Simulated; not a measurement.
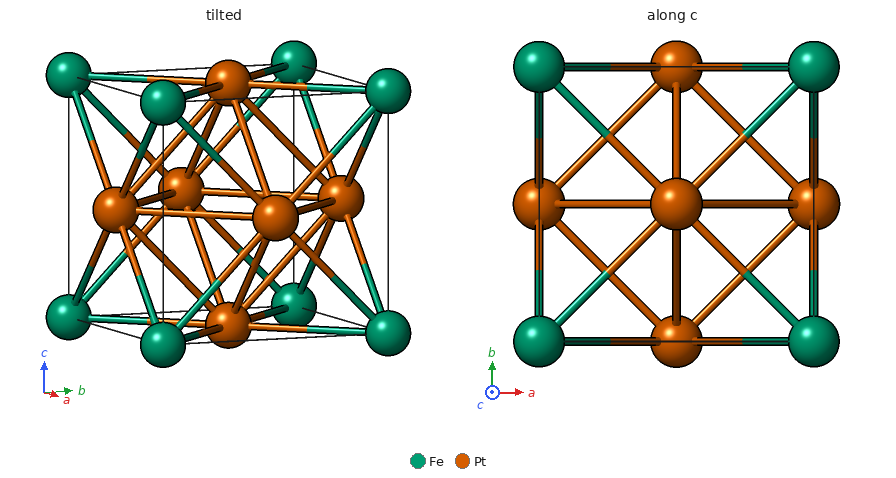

The crystal in a ball-and-stick representation, seen slightly off an axis and along the c axis. The frame is the conventional unit cell; atoms at its boundary are shown with their periodic copies. Cell: a = 3.91 Å, b = 3.91 Å, c = 3.91 Å, α = 90.00°, β = 90.00°, γ = 90.00°.

The cell started as a random cell made by a generator, so it need not be a real form of the compound. Earlier steps of the study may have refined or changed the cell and positions. An electronic-structure calculation with the program was run on it.

### Explain the picture.

The structure is one of FePt$_{3}$. Space group Pm-3m (No. 221), lattice primitive cubic. Among the common structure types it is Cu₃Au (L1₂) type. One cell contains 1 Fe, 3 Pt, 4 atoms in all. Around each Fe lie twelve Pt in a cuboctahedral arrangement at about 2.8 Å. Pt bonds to eight Pt and four Fe in a cuboctahedral arrangement (about 2.8 Å to Pt, 2.8 Å to Fe). The bonds build a three-dimensional framework.

Level of theory and settings: unnamed code, DFT PBE, scalar-relativistic, plane waves, PAW, E_cut = 420 eV, a 12×12×12 mesh of k-points, Gaussian smearing of 0.1 eV, collinear spins.

### Which atoms carry magnetic moments in this run, and how do they order?

The state reached is ferromagnetic. Sizes: Fe 3.3 μB and Pt 0.4 μB; net moment 4.4 μB in the run's cell of 4 atoms.

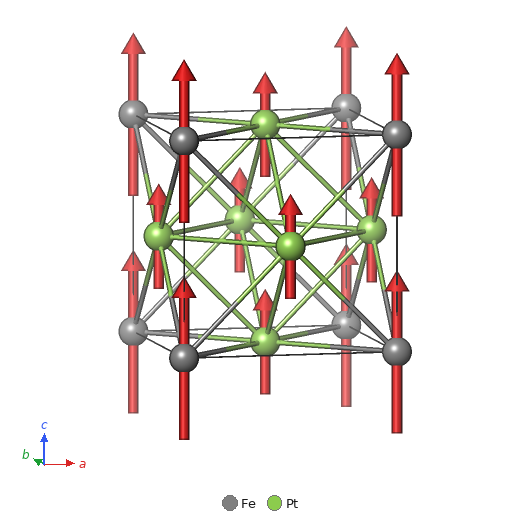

Site moments above 0.25 μB as arrows, small induced ones on non-metal atoms left out (red along the largest or up, blue against, purple across). The run's cell of 4 atoms is drawn.

### Classify it as metallic or gapped, with the value.

No gap: in this calculation bands cross the Fermi level.

### Give the Bader charge of each element.

Fe +0.91 e; Pt -0.30 e.

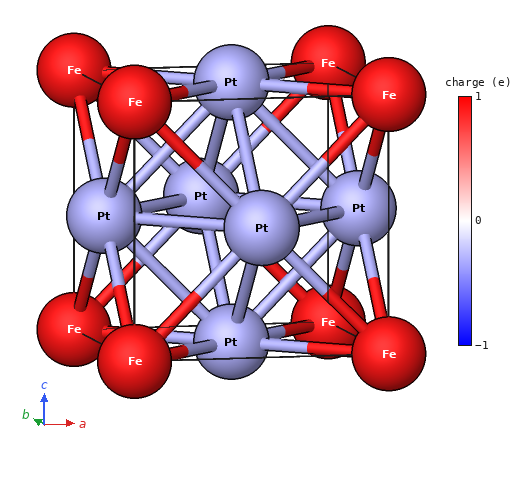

The atoms coloured by those charges. The run's cell of 4 atoms is drawn.

### Does this geometry sit at a stationary point of the energy?

Yes. All forces vanish to within 0.01 eV/Å. The pressure is 0.0 GPa, close to zero.

Time and hardware: the run behind this (4 atoms in its input, 2 SCF iterations) needed 11 s (wall time) on 4 threads of AMD EPYC 9R45 (Zen 5), with a peak memory of 0.65 GiB. Launch command: `dft run input.yaml --threads 4 --pin off --max-ram 8192MiB --backend cpu --events-out ev --progress --plain --runs-dir out`. The host was shared, so the time is rough. The program was a development build.
